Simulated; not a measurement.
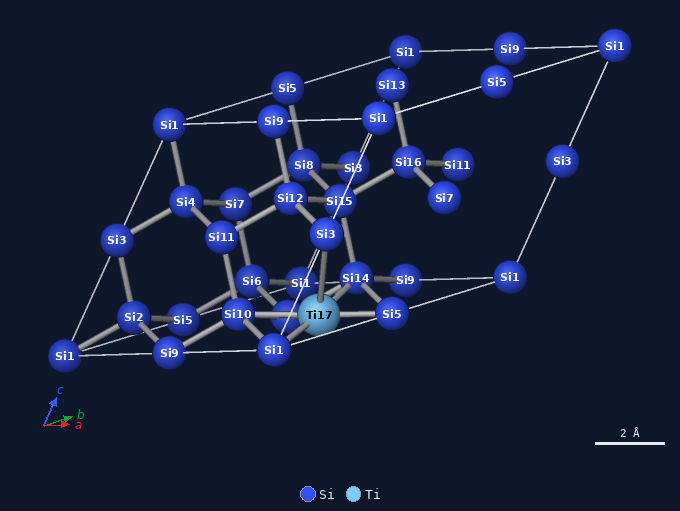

Figure 1. The input geometry (ball-and-stick view of the cell of the calculation, seen at an oblique angle; atoms are numbered from 1 in the order of the input).

# Run report: TiSi16, geometry relaxation (part 1 of 2)

TiSi16 (defect cell, 17 atoms in the cell), computed with DFT PBE-D3(BJ), scalar-relativistic, plane waves, PAW, PAW set soft_1, no spin polarisation.

It belongs to a series of runs on one base structure; here: end point A relaxed. Figures and captions count atoms from 1; the log counts them from 0 in places.

The input:
```yaml
crystal:
  lattice:
    - [0.0, 5.43, 5.43]
    - [5.43, 0.0, 5.43]
    - [5.43, 5.43, 0.0]
  atoms:
    - { symbol: Si, position: [0.0, 0.0, 0.0] }
    - { symbol: Si, position: [0.125, 0.125, 0.125] }
    - { symbol: Si, position: [0.0, 0.0, 0.5] }
    - { symbol: Si, position: [0.125, 0.125, 0.625] }
    - { symbol: Si, position: [0.0, 0.5, 0.0] }
    - { symbol: Si, position: [0.125, 0.625, 0.125] }
    - { symbol: Si, position: [0.0, 0.5, 0.5] }
    - { symbol: Si, position: [0.125, 0.625, 0.625] }
    - { symbol: Si, position: [0.5, 0.0, 0.0] }
    - { symbol: Si, position: [0.625, 0.125, 0.125] }
    - { symbol: Si, position: [0.5, 0.0, 0.5] }
    - { symbol: Si, position: [0.625, 0.125, 0.625] }
    - { symbol: Si, position: [0.5, 0.5, 0.0] }
    - { symbol: Si, position: [0.625, 0.625, 0.125] }
    - { symbol: Si, position: [0.5, 0.5, 0.5] }
    - { symbol: Si, position: [0.625, 0.625, 0.625] }
    - { symbol: Ti, position: [0.8274241, 0.3175388, 0.0562874] }
basis:
  ecutwfc: 420.0
kpoints:
  mp_grid: { grid: [2, 2, 2] }
hamiltonian:
  xc: pbe
  dispersion: d3bj
  pseudopotentials: { kind: paw, paw: { folder: soft_1 } }
scf:
  occupations: { method: fermi_dirac, width: 0.02 }
  lower_state_search: "off"
relax:
  f_tol: 0.03
  max_steps: 60
  adjacent_minimum: "off"
```

Run as:
```bash
dft run input.yaml --threads 1 --pin off --max-ram 3072MiB --backend cpu --events-out ev --progress --plain --runs-dir out
```

Output:
```
Engine: dft, aarch64-unknown-linux-gnu
Pseudopotentials: kind: paw
Pseudopotential: Si, paw, valence charge 4, recommended cutoff 420 eV (normal), [file]
Pseudopotential: Ti, paw, valence charge 12, recommended cutoff 420 eV (normal), [file]
Functional definition: PBE
  parameter kappa = 0.804
  parameter beta = 0.06672455060314922
  exchange = pbe_x(kappa = kappa, mu = beta*pi^2/3)
  correlation = pbe_c(beta = beta)
Crystal: 17 atoms, lattice volume = 320.206 Å³
Basis set: ecut = 420 eV, 6231 PW (Γ), exchange–correlation on 108×108×108 points (8 copies of the dense FFT grid, shifted against one another)
Bands: 55, of which v1, the nominal top of the filled ones, is band 38 counted from 1 (37 counted from 0)
Symmetry: 1 space group operations
Space group: P1 (ITA 1), of the structure as read, at distance tolerance 6.8e-5 Å
k-points: 8
Non-local potential: Si, projectors of the file, l = 0: 2, l = 1: 2, l = 2: 1
Non-local potential: Ti, projectors of the file, l = 0: 3, l = 1: 2, l = 2: 3, l = 3: 1
PAW form: soft (Blöchl's): semilocal exchange-correlation on the pseudo side does not see the compensation charge
PAW one-centre angular grid: Si, 110 points (default); XC on 64 Gauss nodes
PAW one-centre angular grid: Ti, 590 points (default); XC on 64 Gauss nodes
Initial density: superposition of atomic densities (chi_scale 0.1, normalization cell, long waves kept (reshape's long-wave potential 0.02 eV rms))
Initial wavefunctions: pseudopotential atomic-orbital guess
Functional: x = pbe(κ = 0.804, μ = 0.2195149727645171), c = pbe(β = 0.06672455060314922)
SCF iter   1: F=—  HF=-12683.331072 eV  |F-HF|=—  |Δ(HF+E_count)|=         —  Δρ=1.22e-1  dr2=1.30e2  ethr=3.10e-3  ⟨swp⟩=8.2  Hψ=2397  notcnv=0  defer=33
preconditioner: auto → Resta (q_TF=auto, 2.147 Å⁻¹)  ε∞=6.1  [insulator: Δε(μ)=0.100 eV  Ē_g=7.586 eV  σ=0.020 eV  W_gap=0.85  n_scr=58 (ndim 8)  ℏωp=17.1 eV  f_vac=0.000  D(μ)=4.18/eV (n_scr^D=14)  ε∞_Penn≈6.1]
SCF iter   2: F=—  HF=-12675.048241 eV  |F-HF|=—  |Δ(HF+E_count)|=    8.28e0  Δρ=4.85e-2  dr2=1.97e1  ethr=3.10e-3  ⟨swp⟩=4.2  Hψ=1008  notcnv=0  defer=68
SCF iter   3: F=—  HF=-12672.762709 eV  |F-HF|=—  |Δ(HF+E_count)|=    2.29e0  Δρ=1.48e-2  dr2=1.44e0  ethr=3.10e-3  ⟨swp⟩=3.4  Hψ=915  notcnv=0  defer=64
SCF iter   4: F=—  HF=-12672.625507 eV  |F-HF|=—  |Δ(HF+E_count)|=   1.37e-1  Δρ=4.51e-3  dr2=9.92e-2  ethr=1.89e-3  ⟨swp⟩=2.4  Hψ=495  notcnv=0  defer=61
SCF iter   5: F=—  HF=-12672.618199 eV  |F-HF|=—  |Δ(HF+E_count)|=   7.31e-3  Δρ=1.49e-3  dr2=2.03e-2  ethr=1.31e-4  ⟨swp⟩=3.4  Hψ=891  notcnv=0  defer=61
SCF iter   6: F=—  HF=-12672.617344 eV  |F-HF|=—  |Δ(HF+E_count)|=   8.55e-4  Δρ=5.01e-4  dr2=1.24e-3  ethr=2.68e-5  ⟨swp⟩=2.4  Hψ=623  notcnv=0  defer=61
SCF iter   7: F=—  HF=-12672.617288 eV  |F-HF|=—  |Δ(HF+E_count)|=   5.58e-5  Δρ=9.41e-5  dr2=3.60e-5  ethr=1.63e-6  ⟨swp⟩=2.0  Hψ=736  notcnv=0  defer=61
SCF iter   8: F=-12672.617307 eV  HF=-12672.617310 eV  |F-HF|=3.53e-6  |Δ(HF+E_count)|=   2.23e-5  Δρ=2.91e-5  dr2=6.09e-6  ethr=2.96e-8  ⟨swp⟩=5.0  Hψ=1373  notcnv=0
SCF 1 converged in 8 iterations: F = -12672.617307 eV  dr2 = 6.09e-6
  greatest PAW one-centre occupation: 0.998 electrons in one spin orbital (limit 2), on the Ti atom at site 16 (counted from 0), in its partial waves of l = 0
relax step   1: F+E_penalty+E_count = -12672.61730691 eV  Δ(F+E_penalty+E_count) = +0.000e0 eV  max|allowed force component| = 4.536e0 eV/Å  Δτ_max = 0.0000 Å  (8 SCF iters, dr2 threshold 2.25e-5 eV, accepted)
Initial density: handed on by an earlier stage of this run
Initial wavefunctions: those handed on with the density
SCF iter   1: F=—  HF=-12674.439973 eV  |F-HF|=—  |Δ(HF+E_count)|=         —  Δρ=2.21e-2  dr2=4.62e0  ethr=3.10e-3  ⟨swp⟩=5.9  Hψ=1533  notcnv=0  defer=37
preconditioner: auto → Resta (q_TF=auto, 2.147 Å⁻¹)  ε∞=6.1  [insulator: Δε(μ)=0.118 eV  Ē_g=7.574 eV  σ=0.020 eV  W_gap=0.67  n_scr=58 (ndim 8)  ℏωp=17.1 eV  f_vac=0.000  D(μ)=9.53/eV (n_scr^D=64)  ε∞_Penn≈6.1]
SCF iter   2: F=—  HF=-12674.073746 eV  |F-HF|=—  |Δ(HF+E_count)|=   3.66e-1  Δρ=5.67e-3  dr2=1.75e-1  ethr=3.10e-3  ⟨swp⟩=2.9  Hψ=630  notcnv=0  defer=58
SCF iter   3: F=—  HF=-12674.055165 eV  |F-HF|=—  |Δ(HF+E_count)|=   1.86e-2  Δρ=1.96e-3  dr2=1.03e-2  ethr=2.30e-4  ⟨swp⟩=3.0  Hψ=516  notcnv=0  defer=65
SCF iter   4: F=—  HF=-12674.054813 eV  |F-HF|=—  |Δ(HF+E_count)|=   3.52e-4  Δρ=3.62e-4  dr2=6.70e-4  ethr=1.36e-5  ⟨swp⟩=2.9  Hψ=712  notcnv=0  defer=65
iter 5 did not close the SCF: its close was put off for the readings that it lacked (scf_convergence_deferred on its scf_iter line)
SCF iter   5: F=-12674.054790 eV  HF=-12674.054802 eV  |F-HF|=1.16e-5  |Δ(HF+E_count)|=   1.10e-5  Δρ=6.38e-5  dr2=2.89e-5  ethr=8.82e-7  ⟨swp⟩=2.2  Hψ=539  notcnv=0  defer=65
SCF iter   6: F=-12674.054803 eV  HF=-12674.054804 eV  |F-HF|=1.11e-6  |Δ(HF+E_count)|=   2.66e-6  Δρ=2.20e-5  dr2=2.86e-6  ethr=3.80e-8  ⟨swp⟩=2.5  Hψ=1381  notcnv=0
SCF 2 converged in 6 iterations: F = -12674.054803 eV  dr2 = 2.86e-6
relax step   2: F+E_penalty+E_count = -12674.05480338 eV  Δ(F+E_penalty+E_count) = -1.437e0 eV  max|allowed force component| = 1.528e0 eV/Å  Δτ_max = 0.1115 Å  (6 SCF iters, dr2 threshold 1.00e-4 eV, accepted)
iter 1 solved again at ethr=2.69e-3 eV; its pass at ethr=3.10e-3 eV (dr2=2.04e0 eV) is discarded
SCF iter   1: F=—  HF=-12674.457547 eV  |F-HF|=—  |Δ(HF+E_count)|=         —  Δρ=1.54e-2  dr2=2.05e0  ethr=2.69e-3  ⟨swp⟩=1.0  Hψ=1735  notcnv=0  defer=35
preconditioner: auto → Resta (q_TF=auto, 2.147 Å⁻¹)  ε∞=6.2  [insulator: Δε(μ)=0.059 eV  Ē_g=7.506 eV  σ=0.020 eV  W_gap=0.59  n_scr=58 (ndim 8)  ℏωp=17.1 eV  f_vac=0.000  D(μ)=14.72/eV (n_scr^D=136)  ε∞_Penn≈6.2]
SCF iter   2: F=—  HF=-12674.340460 eV  |F-HF|=—  |Δ(HF+E_count)|=   1.17e-1  Δρ=5.77e-3  dr2=2.07e-1  ethr=2.69e-3  ⟨swp⟩=2.0  Hψ=423  notcnv=0  defer=35
SCF iter   3: F=—  HF=-12674.322944 eV  |F-HF|=—  |Δ(HF+E_count)|=   1.75e-2  Δρ=1.66e-3  dr2=1.35e-2  ethr=2.72e-4  ⟨swp⟩=2.9  Hψ=489  notcnv=0  defer=53
SCF iter   4: F=—  HF=-12674.322104 eV  |F-HF|=—  |Δ(HF+E_count)|=   8.39e-4  Δρ=2.09e-4  dr2=1.47e-4  ethr=1.77e-5  ⟨swp⟩=2.9  Hψ=546  notcnv=0  defer=59
iter 5 did not close the SCF: its close was put off for the readings that it lacked (scf_convergence_deferred on its scf_iter line)
SCF iter   5: F=-12674.322168 eV  HF=-12674.322175 eV  |F-HF|=6.59e-6  |Δ(HF+E_count)|=   7.06e-5  Δρ=5.50e-5  dr2=1.33e-5  ethr=1.94e-7  ⟨swp⟩=2.0  Hψ=665  notcnv=0  defer=59
SCF iter   6: F=-12674.322176 eV  HF=-12674.322176 eV  |F-HF|=1.31e-7  |Δ(HF+E_count)|=   5.55e-7  Δρ=9.96e-6  dr2=6.57e-7  ethr=1.75e-8  ⟨swp⟩=1.8  Hψ=1189  notcnv=0
SCF 3 converged in 6 iterations: F = -12674.322176 eV  dr2 = 6.57e-7
  greatest PAW one-centre occupation: 0.999 electrons in one spin orbital (limit 2), on the Ti atom at site 16 (counted from 0), in its partial waves of l = 0
relax step   3: F+E_penalty+E_count = -12674.32217551 eV  Δ(F+E_penalty+E_count) = -2.674e-1 eV  max|allowed force component| = 2.587e-1 eV/Å  Δτ_max = 0.0908 Å  (6 SCF iters, dr2 threshold 1.00e-4 eV, accepted)
[...]
preconditioner: auto → Resta (q_TF=auto, 2.147 Å⁻¹)  ε∞=6.3  [insulator: Δε(μ)=0.059 eV  Ē_g=7.463 eV  σ=0.020 eV  W_gap=0.54  n_scr=58 (ndim 8)  ℏωp=17.1 eV  f_vac=0.000  D(μ)=17.97/eV (n_scr^D=168)  ε∞_Penn≈6.3]
preconditioner: auto → Kerker (q_TF=auto, 2.147 Å⁻¹)  [metal: Δε(μ)=0.022 eV  Ē_g=7.456 eV  σ=0.020 eV  W_gap=0.26  n_scr=58 (ndim 8)  ℏωp=17.1 eV  f_vac=0.000  D(μ)=20.07/eV (n_scr^D=180)]
relax step   4: F+E_penalty+E_count = -12674.37365000 eV  Δ(F+E_penalty+E_count) = -5.147e-2 eV  max|allowed force component| = 3.363e-1 eV/Å  Δτ_max = 0.0796 Å  (6 SCF iters, dr2 threshold 4.18e-6 eV, accepted)
preconditioner: auto → Resta (q_TF=auto, 2.147 Å⁻¹)  ε∞=6.3  [insulator: Δε(μ)=0.055 eV  Ē_g=7.434 eV  σ=0.020 eV  W_gap=0.53  n_scr=58 (ndim 8)  ℏωp=17.1 eV  f_vac=0.000  D(μ)=9.74/eV (n_scr^D=64)  ε∞_Penn≈6.3]
preconditioner: auto → Kerker (q_TF=auto, 2.147 Å⁻¹)  [metal: Δε(μ)=0.005 eV  Ē_g=7.423 eV  σ=0.020 eV  W_gap=0.07  n_scr=58 (ndim 8)  ℏωp=17.1 eV  f_vac=0.000  D(μ)=12.64/eV (n_scr^D=112)]
relax step   5: F+E_penalty+E_count = -12674.65302432 eV  Δ(F+E_penalty+E_count) = -2.794e-1 eV  max|allowed force component| = 1.041e0 eV/Å  Δτ_max = 0.2000 Å  (6 SCF iters, dr2 threshold 7.07e-6 eV, accepted)
eigensolver tolerance schedule calibrated: the retry pair's looser diagonalisation under-reported the residual by θ = 0.09 (0.10/decade); ethr = c·dr2/N_el runs at the constant in force after the calibration composes with the one it found (an armed cap, an earlier calibration), c = 9.7e-2
preconditioner: auto → Kerker (q_TF=auto, 2.147 Å⁻¹)  [metal: Δε(μ)=0.002 eV  Ē_g=7.443 eV  σ=0.020 eV  W_gap=0.02  n_scr=58 (ndim 8)  ℏωp=17.1 eV  f_vac=0.000  D(μ)=15.67/eV (n_scr^D=136)]
relax step   6: F+E_penalty+E_count = -12675.02025665 eV  Δ(F+E_penalty+E_count) = -3.672e-1 eV  max|allowed force component| = 1.013e0 eV/Å  Δτ_max = 0.2000 Å  (6 SCF iters, dr2 threshold 1.00e-4 eV, accepted)
eigensolver tolerance schedule calibrated: the retry pair's looser diagonalisation under-reported the residual by θ = 0.12 (0.15/decade); ethr = c·dr2/N_el runs at the constant in force after the calibration composes with the one it found (an armed cap, an earlier calibration), c = 4.3e-2
preconditioner: auto → Kerker (q_TF=auto, 2.147 Å⁻¹)  [metal: Δε(μ)=0.020 eV  Ē_g=7.468 eV  σ=0.020 eV  W_gap=0.24  n_scr=58 (ndim 8)  ℏωp=17.1 eV  f_vac=0.000  D(μ)=23.20/eV (n_scr^D=258)]
relax step   7: F+E_penalty+E_count = -12675.39798051 eV  Δ(F+E_penalty+E_count) = -3.777e-1 eV  max|allowed force component| = 7.089e-1 eV/Å  Δτ_max = 0.1910 Å  (6 SCF iters, dr2 threshold 1.00e-4 eV, accepted)
eigensolver tolerance schedule calibrated: the retry pair's looser diagonalisation under-reported the residual by θ = 0.08 (0.13/decade); ethr = c·dr2/N_el runs at the constant in force after the calibration composes with the one it found (an armed cap, an earlier calibration), c = 6.3e-2
preconditioner: auto → Kerker (q_TF=auto, 2.147 Å⁻¹)  [metal: Δε(μ)=0.034 eV  Ē_g=7.512 eV  σ=0.020 eV  W_gap=0.38  n_scr=58 (ndim 8)  ℏωp=17.1 eV  f_vac=0.000  D(μ)=20.07/eV (n_scr^D=180)]
relax step   8: F+E_penalty+E_count = -12675.79481963 eV  Δ(F+E_penalty+E_count) = -3.968e-1 eV  max|allowed force component| = 5.475e-1 eV/Å  Δτ_max = 0.1913 Å  (6 SCF iters, dr2 threshold 1.00e-4 eV, accepted)
preconditioner: auto → Kerker (q_TF=auto, 2.147 Å⁻¹)  [metal: Δε(μ)=0.007 eV  Ē_g=7.562 eV  σ=0.020 eV  W_gap=0.09  n_scr=58 (ndim 8)  ℏωp=17.1 eV  f_vac=0.000  D(μ)=25.47/eV (n_scr^D=282)]
relax step   9: F+E_penalty+E_count = -12676.04272390 eV  Δ(F+E_penalty+E_count) = -2.479e-1 eV  max|allowed force component| = 2.067e-1 eV/Å  Δτ_max = 0.2000 Å  (6 SCF iters, dr2 threshold 1.00e-4 eV, accepted)
preconditioner: auto → Resta (q_TF=auto, 2.147 Å⁻¹)  ε∞=6.1  [insulator: Δε(μ)=0.058 eV  Ē_g=7.571 eV  σ=0.020 eV  W_gap=0.61  n_scr=58 (ndim 8)  ℏωp=17.1 eV  f_vac=0.000  D(μ)=19.37/eV (n_scr^D=180)  ε∞_Penn≈6.1]
relax step  10: F+E_penalty+E_count = -12676.06362163 eV  Δ(F+E_penalty+E_count) = -2.090e-2 eV  max|allowed force component| = 7.080e-2 eV/Å  Δτ_max = 0.0736 Å  (6 SCF iters, dr2 threshold 6.09e-6 eV, accepted)
preconditioner: auto → Resta (q_TF=auto, 2.147 Å⁻¹)  ε∞=6.1  [insulator: Δε(μ)=0.067 eV  Ē_g=7.568 eV  σ=0.020 eV  W_gap=0.66  n_scr=58 (ndim 8)  ℏωp=17.1 eV  f_vac=0.000  D(μ)=16.67/eV (n_scr^D=168)  ε∞_Penn≈6.1]
relax step  11: F+E_penalty+E_count = -12676.06428921 eV  Δ(F+E_penalty+E_count) = -6.676e-4 eV  max|allowed force component| = 7.058e-2 eV/Å  Δτ_max = 0.0151 Å  (6 SCF iters, accepted)
preconditioner: auto → Resta (q_TF=auto, 2.147 Å⁻¹)  ε∞=6.1  [insulator: Δε(μ)=0.061 eV  Ē_g=7.568 eV  σ=0.020 eV  W_gap=0.63  n_scr=58 (ndim 8)  ℏωp=17.1 eV  f_vac=0.000  D(μ)=18.89/eV (n_scr^D=168)  ε∞_Penn≈6.1]
relax step  12: F+E_penalty+E_count = -12676.06554164 eV  Δ(F+E_penalty+E_count) = -1.252e-3 eV  max|allowed force component| = 1.423e-2 eV/Å  Δτ_max = 0.0086 Å  (6 SCF iters, accepted)
```

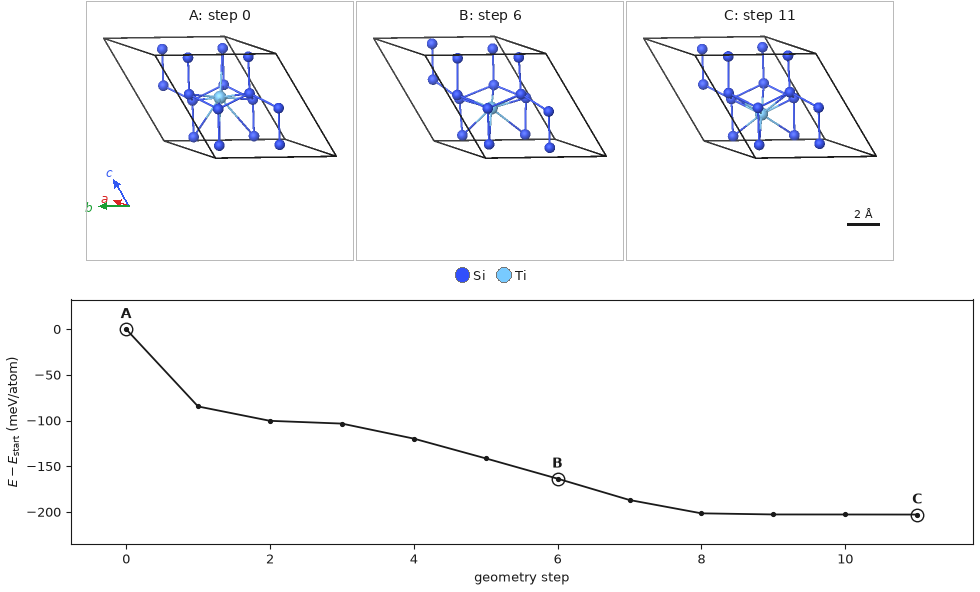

Figure 2. Frames of the relaxation (ball-and-stick view of the cell of the calculation (origin shifted), seen at an oblique angle) above the curves, on which the letters mark them (the first geometry is step 0 here and step 1 in the log).

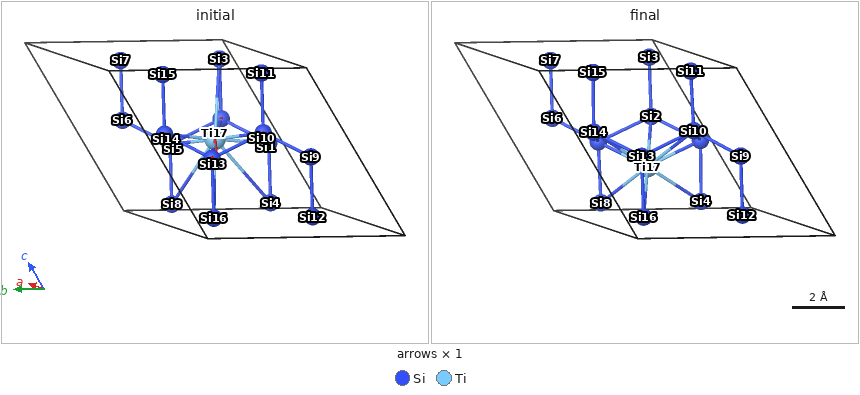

Figure 3. Before (left) and after (right) the relaxation, at one scale (ball-and-stick view of the cell of the calculation (origin shifted), seen at an oblique angle). The red arrows give the displacements, at true length. After 11 geometry steps the energy has fallen by 203 meV per atom. The largest force component goes from 4.5 to 0.014 eV/Å. The atom that moves furthest is Ti17 (1.07 Å). By element the largest moves are Ti 1.07 Å, Si 0.12 Å. The cell doesn't change. Among the contacts that change: Si12–Ti17 3.568 → 4.692 Å, Si7–Ti17 3.490 → 2.424 Å, Si3–Ti17 3.505 → 4.491 Å, Si16–Ti17 3.552 → 2.755 Å. New near contacts form: Si16–Ti17 (3.55 → 2.76 Å), Si7–Ti17 (3.49 → 2.42 Å). Among the angles that change: Si4–Si1–Ti17 99.0° → 69.6°, Si6–Si5–Ti17 151.0° → 179.6°, Si6–Si1–Ti17 151.4° → 179.4°. (Atoms are counted from 1 in the order of the input.)

```
Free energy (F): -12676.065542 eV
Harris-Foulkes:  -12676.065542 eV  (|F-HF|=6.71e-10)
[...]
Internal energy: -12676.040933 eV  (E = F + TS)
E sigma→0 (E₀):  -12676.053237 eV
Entropy (-TS):   -0.024609 eV (-1.448 meV/atom)
Fermi energy:    7.591308 eV
--- Per-component energies (eV) ---
  E_band       = -107.529552
  E_kinetic    = 946.245356
  E_local      = -2116.812659  (includes V_loc(G=0)·N_el)
  E_nonlocal   = 426.982929
  E_hartree    = 876.365735
  E_xc         = -1023.396993
  E_vxc        = -915.002755  (∫ρ·V_xc dr)
  E_paw        = -9229.282465  (= ΣΔE_a)
  E_vpaw       = -201.672931  (= ΣTr[D̂ρ^β])
  E_aug_tail   = 0.000519  (compensation charges beyond the density's cutoff)
  E_ewald      = -2550.304178
  E_disp       = -5.839177  (pairwise vdW)
  E_smearing   = -0.024609  (= −TS)
  E_closure    = -0.000000  (closes the sum)
  Σ components = -12676.065542   (vs F -12676.065542, Δ=0.00e0)
--- Forces (eV/Å), atoms counted from 1 ---
  atom   1  Si     0.00341405     0.00297503    -0.00289893
  atom   2  Si    -0.00205224    -0.00858076     0.00544003
  atom   3  Si     0.00152705    -0.00142626    -0.01090476
  atom   4  Si     0.00333741     0.00582889    -0.00290922
  atom   5  Si     0.00171005     0.00052245    -0.00539676
  atom   6  Si     0.00517804     0.00213014    -0.00090552
  atom   7  Si    -0.01422868    -0.01332873     0.01247019
  atom   8  Si     0.00389757     0.00158181     0.00215928
  atom   9  Si     0.01164376     0.00130766     0.00630035
  atom  10  Si    -0.00568826    -0.00765326     0.00796624
  atom  11  Si     0.00742712     0.01153107    -0.00554632
  atom  12  Si    -0.00309921    -0.00343142     0.00436955
  atom  13  Si     0.00190090     0.00512795    -0.00065017
  atom  14  Si    -0.01209108     0.00054538     0.00086989
  atom  15  Si    -0.00710668     0.00076023    -0.00614103
  atom  16  Si     0.00629512     0.00134668    -0.00097830
  atom  17  Ti    -0.00206883     0.00076079    -0.00324207
  max |Σ_I F_I| component: 3.92e-6 eV/Å
```

Cost: the PBE-D3(BJ) relaxation behind this (17 atoms in its input) took 66 s of wall time on one thread of Arm Neoverse V2, with a peak memory of 0.54 GiB. The host was shared, and the program was a development build.
